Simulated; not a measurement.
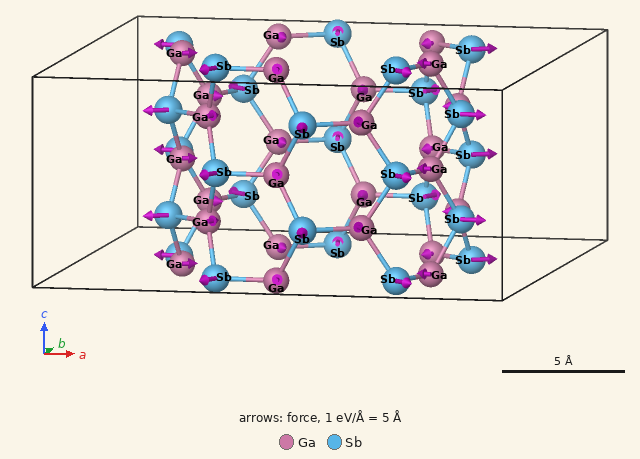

Starting geometry of a wire of composition GaSb with the computed forces as purple arrows. Style: ball-and-stick. Shown: the 2 repeat of the cell, with the vacuum cut short, slightly off an axis.

Case: (5,5) tube.

Level of theory: DFT PBE, scalar-relativistic, plane waves, PAW. Settings: plane-wave cutoff 420 eV; k-point mesh 1 × 1 × 11; occupations gaussian; smearing width 0.05 eV; no spin polarisation; cell relaxed at fixed a, b, alpha, beta, gamma; force threshold 0.02 eV/Å; at most 45 steps.

What follows when this structure is relaxed?

Answer. It isn't relaxed: the largest force vector, on Sb atoms, is 0.22 eV/Å. The final displacements follow the starting forces only in part (cosine between the two patterns 0.53). The energy falls by 99.1 meV per cell of the calculation in 2 accepted moves (3 points after the start). Largest force component: 0.22 eV/Å at the start, 0.0094 eV/Å at the end. At 1 point the geometry stayed and the basis and grid were re-selected for the new cell (energy shift of 1.5 meV per cell of the calculation at most each time). The largest moves relative to the structure's centre, 0.11 Å, are those of Sb atoms. By element the largest moves are Sb 0.11 Å, Ga 0.06 Å. Along the periodic axis the drawn cell goes c 8.751 → 8.647 Å (−1.2 %). Among the contacts that change: Ga–Sb 2.599 → 2.623 Å, Ga–Sb 2.619 → 2.632 Å. Bond angles that change, for instance: Sb–Ga–Sb 113.3° → 110.5°, Ga–Sb–Ga 113.3° → 110.5°. The run took 4.8 min on 4 threads of Arm Neoverse V1, with other jobs on the host, peak memory 6.5 GiB.
